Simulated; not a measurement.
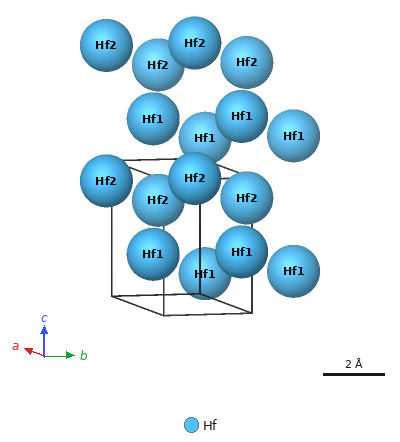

The structure as given in the input (spheres-only view of the cell of the calculation, repeated 2 × 2 × 2, seen at an oblique angle; atoms are numbered from 1 in the order of the input).

Geometry relaxation, with input and output: Hf

System: Hf (2 atoms in the cell).
Method: DFT, PBEsol, PAW with the program's default frozen-core files, scalar-relativistic, no spin polarisation.

Its volume is 0.80 times that of the source entry. It belongs to a series of runs on one base structure; here: shape and atoms relaxed at 0.8 of the volume. Figures and captions count atoms from 1; the log counts them from 0 in places.

Output
```
Engine: dft, x86_64-unknown-linux-gnu
Pseudopotentials: kind: paw
Pseudopotential: Hf, paw, valence charge 26, recommended cutoff 420 eV (normal), Hf.paw
Functional definition: PBEsol
  exchange = pbesol_x
  correlation = pbesol_c
Crystal: 2 atoms, lattice volume = 34.574 Å³
Basis set: ecut = 420 eV, 687 PW (Γ), exchange–correlation on 40×40×64 points (8 copies of the dense FFT grid, shifted against one another)
Bands: 32, of which v1, the nominal top of the filled ones, is band 26 counted from 1 (25 counted from 0)
Symmetry: 24 space group operations
Space group: P63/mmc (ITA 194), of the structure as read, at distance tolerance 3.3e-5 Å
k-points: 120 of 1568
Non-local potential: Hf, projectors of the file, l = 0: 3, l = 1: 2, l = 2: 2, l = 3: 3
PAW form: soft (Blöchl's): semilocal exchange-correlation on the pseudo side does not see the compensation charge
PAW frozen core: Hf, regenerated for the run's functional, and the local potential with it (the file was generated under x = pbe(κ = 0.804, μ = 0.2195149727645171), c = pbe(β = 0.06672455060314922))
PAW one-centre angular grid: Hf, 590 points (default); XC on 64 Gauss nodes
Initial density: superposition of atomic densities (neutral atoms: chi_scale 0, normalization atom), corrected by the library's trained network
Initial wavefunctions: pseudopotential atomic-orbital guess
Functional: x = pbesol(κ = 0.804, μ = 0.12345679012345678), c = pbesol(β = 0.046)
SCF iter   1: F=—  HF=-31195.221182 eV  |F-HF|=—  |Δ(HF+E_count)|=         —  Δρ=4.83e-3  dr2=4.97e-3  ethr=1.77e-3  ⟨swp⟩=5.6  Hψ=13826  notcnv=0
preconditioner: auto → Kerker (q_TF=auto, 2.920 Å⁻¹)  [metal: Δε(μ)=0.019 eV  Ē_g=17.841 eV  σ=0.080 eV  W_gap=0.06  n_scr=22 (ndim 8)  ℏωp=43.8 eV  f_vac=0.000  D(μ)=1.48/eV (n_scr^D=10)]
SCF iter   2: F=—  HF=-31195.222436 eV  |F-HF|=—  |Δ(HF+E_count)|=   1.25e-3  Δρ=2.81e-3  dr2=1.74e-3  ethr=9.55e-6  ⟨swp⟩=2.7  Hψ=8032  notcnv=0
SCF iter   3: F=—  HF=-31195.222444 eV  |F-HF|=—  |Δ(HF+E_count)|=   8.26e-6  Δρ=1.02e-3  dr2=3.95e-4  ethr=3.36e-6  ⟨swp⟩=2.2  Hψ=6385  notcnv=0
SCF iter   4: F=—  HF=-31195.222184 eV  |F-HF|=—  |Δ(HF+E_count)|=   2.60e-4  Δρ=3.38e-4  dr2=3.02e-5  ethr=7.60e-7  ⟨swp⟩=2.1  Hψ=6940  notcnv=0
SCF iter   5: F=—  HF=-31195.222225 eV  |F-HF|=—  |Δ(HF+E_count)|=   4.09e-5  Δρ=6.08e-5  dr2=6.64e-7  ethr=5.82e-8  ⟨swp⟩=2.3  Hψ=7092  notcnv=0
SCF iter   6: F=-31195.222225 eV  HF=-31195.222225 eV  |F-HF|=2.28e-8  |Δ(HF+E_count)|=   7.54e-8  Δρ=1.09e-5  dr2=3.29e-8  ethr=1.92e-10  ⟨swp⟩=7.6  Hψ=20360  notcnv=0
SCF 1 converged in 6 iterations: F = -31195.222225 eV  dr2 = 3.29e-8
  greatest PAW one-centre occupation: 0.998 electrons in one spin orbital (limit 2), on the Hf atom at site 1 (counted from 0), in its partial waves of l = 0
relax step   1: F+E_penalty+E_count = -31195.22222482 eV  Δ(F+E_penalty+E_count) = +0.000e0 eV  max|allowed force component| = 1.850e-16 eV/Å  Δτ_max = 0.0000 Å  P = +36.851 GPa  Ω = 34.574 Å³  fix = [volume]  reactions: volume +36.851 GPa  (6 SCF iters, dr2 threshold 1.00e-7 eV, accepted)
Initial density: handed on by an earlier stage of this run
Initial wavefunctions: those handed on with the density
iter 1 solved again at ethr=1.55e-6 eV; its pass at ethr=3.10e-3 eV (dr2=8.04e-4 eV) is discarded
SCF iter   1: F=—  HF=-31195.225461 eV  |F-HF|=—  |Δ(HF+E_count)|=         —  Δρ=1.92e-3  dr2=7.62e-4  ethr=1.55e-6  ⟨swp⟩=2.2  Hψ=21262  notcnv=0
preconditioner: auto → Kerker (q_TF=auto, 2.920 Å⁻¹)  [metal: Δε(μ)=0.015 eV  Ē_g=17.877 eV  σ=0.080 eV  W_gap=0.05  n_scr=22 (ndim 8)  ℏωp=43.8 eV  f_vac=0.000  D(μ)=1.57/eV (n_scr^D=22)]
SCF iter   2: F=—  HF=-31195.225329 eV  |F-HF|=—  |Δ(HF+E_count)|=   1.32e-4  Δρ=1.18e-3  dr2=3.42e-4  ethr=1.47e-6  ⟨swp⟩=1.0  Hψ=3840  notcnv=0
SCF iter   3: F=—  HF=-31195.225219 eV  |F-HF|=—  |Δ(HF+E_count)|=   1.10e-4  Δρ=1.45e-4  dr2=3.48e-6  ethr=6.57e-7  ⟨swp⟩=2.0  Hψ=4311  notcnv=0
SCF iter   4: F=—  HF=-31195.225226 eV  |F-HF|=—  |Δ(HF+E_count)|=   7.05e-6  Δρ=6.69e-5  dr2=8.77e-7  ethr=6.69e-9  ⟨swp⟩=2.5  Hψ=7425  notcnv=0
SCF iter   5: F=-31195.225224 eV  HF=-31195.225224 eV  |F-HF|=8.52e-9  |Δ(HF+E_count)|=   2.17e-6  Δρ=1.57e-5  dr2=3.50e-8  ethr=3.85e-10  ⟨swp⟩=4.0  Hψ=19838  notcnv=0
SCF 2 converged in 5 iterations: F = -31195.225224 eV  dr2 = 3.50e-8
relax step   2: F+E_penalty+E_count = -31195.22522403 eV  Δ(F+E_penalty+E_count) = -2.999e-3 eV  max|allowed force component| = 2.220e-16 eV/Å  Δτ_max = 0.0000 Å  P = +36.279 GPa  Ω = 34.574 Å³  energy of the carried Pulay correction = -1.325e-5 eV  fix = [volume]  reactions: volume +36.279 GPa  (5 SCF iters, dr2 threshold 2.00e-7 eV, accepted)
iter 1 solved again at ethr=1.57e-7 eV; its pass at ethr=3.10e-3 eV (dr2=8.16e-5 eV) is discarded
SCF iter   1: F=—  HF=-31195.226991 eV  |F-HF|=—  |Δ(HF+E_count)|=         —  Δρ=7.54e-4  dr2=1.18e-4  ethr=1.57e-7  ⟨swp⟩=3.1  Hψ=20431  notcnv=0
preconditioner: auto → Kerker (q_TF=auto, 2.920 Å⁻¹)  [metal: Δε(μ)=0.017 eV  Ē_g=17.878 eV  σ=0.080 eV  W_gap=0.05  n_scr=22 (ndim 8)  ℏωp=43.8 eV  f_vac=0.000  D(μ)=1.55/eV (n_scr^D=22)]
SCF iter   2: F=—  HF=-31195.226975 eV  |F-HF|=—  |Δ(HF+E_count)|=   1.55e-5  Δρ=4.65e-4  dr2=5.31e-5  ethr=1.57e-7  ⟨swp⟩=1.0  Hψ=3840  notcnv=0
SCF iter   3: F=—  HF=-31195.226958 eV  |F-HF|=—  |Δ(HF+E_count)|=   1.66e-5  Δρ=5.71e-5  dr2=5.32e-7  ethr=1.02e-7  ⟨swp⟩=2.0  Hψ=4314  notcnv=0
SCF iter   4: F=—  HF=-31195.226959 eV  |F-HF|=—  |Δ(HF+E_count)|=   2.29e-7  Δρ=2.34e-5  dr2=1.02e-7  ethr=3.85e-10  ⟨swp⟩=5.9  Hψ=18334  notcnv=0
SCF iter   5: F=-31195.226958 eV  HF=-31195.226958 eV  |F-HF|=7.79e-10  |Δ(HF+E_count)|=   2.69e-7  Δρ=6.29e-6  dr2=5.90e-9  ethr=1.97e-10  ⟨swp⟩=5.5  Hψ=16182  notcnv=0
SCF 3 converged in 5 iterations: F = -31195.226958 eV  dr2 = 5.90e-9
relax step   3: F+E_penalty+E_count = -31195.22695839 eV  Δ(F+E_penalty+E_count) = -1.734e-3 eV  max|allowed force component| = 2.220e-16 eV/Å  Δτ_max = 0.0000 Å  P = +36.497 GPa  Ω = 34.574 Å³  energy of the carried Pulay correction = -8.360e-6 eV  fix = [volume]  reactions: volume +36.497 GPa  (5 SCF iters, dr2 threshold 2.00e-7 eV, accepted)
Initial wavefunctions: pseudopotential atomic-orbital guess (no wavefunctions were taken with the density)
iter 1 solved again at ethr=2.03e-9 eV; its pass at ethr=3.10e-3 eV (dr2=1.05e-6 eV) is discarded
SCF iter   1: F=—  HF=-31195.226958 eV  |F-HF|=—  |Δ(HF+E_count)|=         —  Δρ=1.45e-5  dr2=1.26e-8  ethr=2.03e-9  ⟨swp⟩=6.0  Hψ=31615  notcnv=0
preconditioner: auto → Kerker (q_TF=auto, 2.920 Å⁻¹)  [metal: Δε(μ)=0.019 eV  Ē_g=17.878 eV  σ=0.080 eV  W_gap=0.06  n_scr=22 (ndim 8)  ℏωp=43.8 eV  f_vac=0.000  D(μ)=1.55/eV (n_scr^D=22)]
SCF iter   2: F=—  HF=-31195.226963 eV  |F-HF|=—  |Δ(HF+E_count)|=   5.07e-6  Δρ=8.20e-6  dr2=4.51e-9  ethr=2.43e-11  ⟨swp⟩=2.6  Hψ=7088  notcnv=0
SCF iter   3: F=—  HF=-31195.226963 eV  |F-HF|=—  |Δ(HF+E_count)|=   6.39e-9  Δρ=2.12e-6  dr2=7.92e-10  ethr=8.67e-12  ⟨swp⟩=2.1  Hψ=6915  notcnv=0
SCF iter   4: F=—  HF=-31195.226963 eV  |F-HF|=—  |Δ(HF+E_count)|=  7.82e-10  Δρ=7.87e-7  dr2=1.25e-10  ethr=1.52e-12  ⟨swp⟩=2.1  Hψ=7038  notcnv=0
SCF iter   5: F=-31195.226963 eV  HF=-31195.226963 eV  |F-HF|=1.09e-11  |Δ(HF+E_count)|=  3.64e-12  Δρ=1.43e-7  dr2=4.59e-12  ethr=1.00e-12  ⟨swp⟩=6.6  Hψ=18031  notcnv=0
SCF 4 converged in 5 iterations: F = -31195.226963 eV  dr2 = 4.59e-12
relax step   4: F+E_penalty+E_count = -31195.22696326 eV  Δ(F+E_penalty+E_count) = -4.875e-6 eV  max|allowed force component| = 1.480e-16 eV/Å  Δτ_max = 0.0000 Å  P = +36.495 GPa  Ω = 34.574 Å³  fix = [volume]  reactions: volume +36.495 GPa  stress off target by 4.63e-2 GPa on what of the cell is left free  SCF on the basis re-selected at this cell (its energy is not comparable with the rows above)  (5 SCF iters)
```

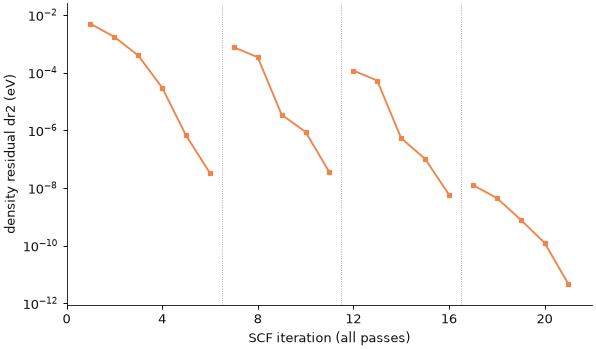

Convergence of the self-consistent field: density residual dr2 against the SCF iteration. The dotted lines part the SCF passes of the relaxation: geometry steps, rejected trials and re-solves on a re-selected basis. The passes take 6, 5, 5 and 5 iterations.

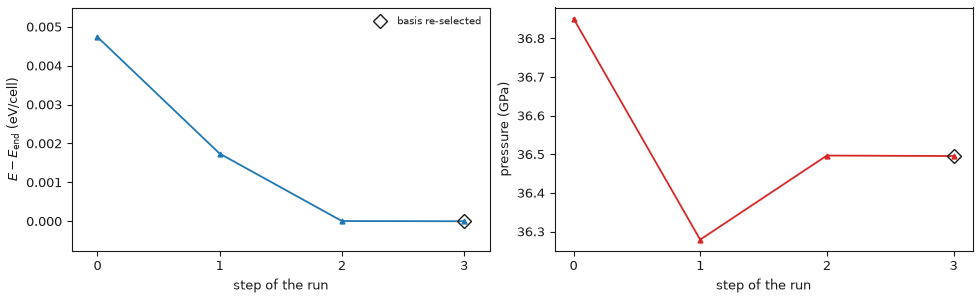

Progress of the relaxation, step by step (the first geometry is step 0 here and step 1 in the log).

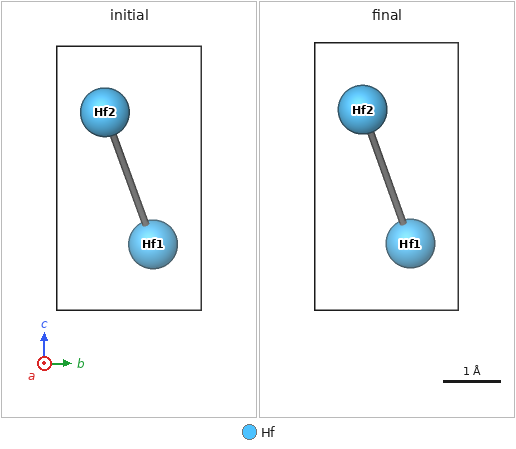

Before (left) and after (right) the relaxation, at one scale (ball-and-stick view of the cell of the calculation, along the a axis). After 2 geometry steps the energy has fallen by 4.7 meV per cell of the calculation. All forces vanish by symmetry, so only the cell relaxes. The pressure goes from 36.85 to 36.50 GPa. The atoms keep their places relative to the cell (all moves are under 0.005 Å). The drawn cell changes at constant volume: a = b 2.932 → 2.913 Å (−0.7 %), c 4.643 → 4.704 Å (+1.3 %). Among the contacts that change: Hf1–Hf1 2.932 → 2.913 Å, Hf1–Hf2 2.873 → 2.892 Å. The space group stays P6_3/mmc (No. 194). A last SCF at the same geometry on a re-selected plane-wave basis shifts the energy by next to nothing (0.0 meV per cell of the calculation). (Atoms are counted from 1 in the order of the input.)

```
basis re-selected at this cell: Δ(F+E_penalty+E_count) = -4.875e-6 eV, ΔP = -0.001 GPa vs the last step (what re-selecting the basis moved, of the pressure what is left beyond the Pulay correction that the steps carried, after the strain that the cell walked since its last selection, with what the two solves' SCF thresholds leave and, on support functions, any second-order correction that the steps lacked; it is no measure of the basis error at this ecutwfc). This SCF's stress stands 4.63e-2 GPa from its target on what of the cell is left free (relax.cell.stress_tol is 1.10e-1 GPa) and its largest allowed force component is 1.48e-16 eV/Å (relax.f_tol is 5.00e-3 eV/Å): within both
SCF converged after 5 iterations
Free energy (F): -31195.226963 eV
Harris-Foulkes:  -31195.226963 eV  (|F-HF|=1.09e-11)
Internal energy: -31195.193563 eV  (E = F + TS)
E sigma→0 (E₀):  -31195.210263 eV
Entropy (-TS):   -0.033401 eV (-16.700 meV/atom)
Fermi energy:    26.063208 eV
--- Per-component energies (eV) ---
  E_band       = 414.771993
  E_kinetic    = 872.731865
  E_local      = -8732.465934  (includes V_loc(G=0)·N_el)
  E_nonlocal   = -2474.526395
  E_hartree    = 4234.024265
  E_xc         = -604.094966
  E_vxc        = -543.156160  (∫ρ·V_xc dr)
  E_paw        = -13620.696275  (= ΣΔE_a)
  E_vpaw       = 2824.140030  (= ΣTr[D̂ρ^β])
  E_aug_tail   = -0.000003  (compensation charges beyond the density's cutoff)
  E_ewald      = -10872.668304
  E_core_change = 2.502183  (= ΣΔE_core)
  E_smearing   = -0.033401  (= −TS)
  E_closure    = 0.000000  (closes the sum)
  Σ components = -31195.226963   (vs F -31195.226963, Δ=0.00e0)
--- Forces (eV/Å), atoms counted from 1 ---
  atom   1  Hf     0.00000000     0.00000000     0.00000000
  atom   2  Hf    -0.00000000    -0.00000000     0.00000000
  max |Σ_I F_I| component: 7.40e-17 eV/Å
--- Stress (GPa, compression-positive) ---
       36.518621       0.000000       0.000000
        0.000000      36.518621       0.000000
        0.000000       0.000000      36.449100
  P = ⅓ Tr σ = 36.4954 GPa (364.954 kbar)
--- Relaxed structure (3 steps of the walk, 3 accepted, 1 SCFs on fresh bases) ---
  F+E_penalty+E_count = -31195.22696326 eV   max|allowed force component| = 1.480e-16 eV/Å   (the final SCF, on the basis selected at the relaxed cell)
  cell:  # Å, volume = 34.5745 Å³
    - [2.913102675396055, -2.867702592723517e-11, 0.0]
    - [-1.456551337673192, 2.5228209207397354, 0.0]
    - [0.0, 0.0, 4.7044968894029875]
  atoms:
    - { symbol: Hf, position: [0.3333333333333333, 0.6666666666666667, 0.25] }
    - { symbol: Hf, position: [0.6666666666666667, 0.33333333333333337, 0.75] }
```

Trajectory as extended XYZ (Å, eV, eV/Å), 4 frames, from step=1 to step=4
```
2
Lattice="2.9324 0.0000 0.0000 -1.4662 2.5396 0.0000 0.0000 0.0000 4.6426" Properties=species:S:1:pos:R:3:forces:R:3 step=1 energy=-31195.22223 pressure_GPa=36.85
Hf    0.0000    1.6930    1.1607    0.0000   0.0000   0.0000
Hf    1.4662    0.8465    3.4820    0.0000   0.0000   0.0000
2
Lattice="2.9020 0.0000 0.0000 -1.4510 2.5132 0.0000 0.0000 0.0000 4.7407" Properties=species:S:1:pos:R:3:forces:R:3 step=2 energy=-31195.22522 pressure_GPa=36.28
Hf    0.0000    1.6754    1.1852    0.0000   0.0000   0.0000
Hf    1.4510    0.8377    3.5555    0.0000   0.0000   0.0000
2
Lattice="2.9131 0.0000 0.0000 -1.4566 2.5228 0.0000 0.0000 0.0000 4.7045" Properties=species:S:1:pos:R:3:forces:R:3 step=3 energy=-31195.22696 pressure_GPa=36.50
Hf    0.0000    1.6819    1.1761    0.0000   0.0000   0.0000
Hf    1.4566    0.8409    3.5284    0.0000   0.0000   0.0000
2
Lattice="2.9131 0.0000 0.0000 -1.4566 2.5228 0.0000 0.0000 0.0000 4.7045" Properties=species:S:1:pos:R:3:forces:R:3 step=4 energy=-31195.22696 pressure_GPa=36.50
Hf    0.0000    1.6819    1.1761    0.0000   0.0000   0.0000
Hf    1.4566    0.8409    3.5284    0.0000   0.0000   0.0000
```

The run was set up as follows.

The input
```yaml
crystal:
  lattice:
    - [2.9324492417, 0.0, 0.0]
    - [-1.4662246208, 2.5395755386, 0.0]
    - [0.0, 0.0, 4.6426266785]
  atoms:
    - { symbol: Hf, position: [0.3333333333, 0.6666666667, 0.25] }
    - { symbol: Hf, position: [0.6666666667, 0.3333333333, 0.75] }
kpoints:
  mp_grid: { grid: [14, 14, 8] }
scf:
  occupations: { method: fermi_dirac, width: 0.08 }
hamiltonian:
  xc: pbesol
  pseudopotentials: { kind: paw }
output:
  forces: true
  stress: true
relax:
  f_tol: 0.005
  max_steps: 30
  cell: { stress_tol: 0.11, fix: [volume] }
```

Run as:
```bash
dft run input.yaml --threads 1 --pin off --max-ram 2048MiB --backend cpu --events-out ev --progress --plain --runs-dir out
```

Key numbers

| quantity | value |
| --- | --- |
| outcome | converged |
| space group (tolerance 0.01 Å) | P6₃/mmc (194) |
| electrons treated | 52 |
| free energy | −31195.2270 eV |
| Fermi energy | 26.063 eV |
| pressure | 36.50 GPa |
| final volume | 34.57 Å³ |
| largest force (length of the vector) at the end | under 0.001 eV/Å |
| final cell | a = 2.913 Å, b = 2.913 Å, c = 4.704 Å, α = 90.00°, β = 90.00°, γ = 120.00° |
| hardware | 1 thread of Intel Xeon (Sapphire Rapids), 64 GiB of memory available, shared host |
| wall time | 14 s |
| peak memory | 0.47 GiB |

Remarks

Spin–orbit coupling is left out, which matters for Hf. The cell is under a pressure of 36 GPa at this level, so it is not at its volume of zero pressure.
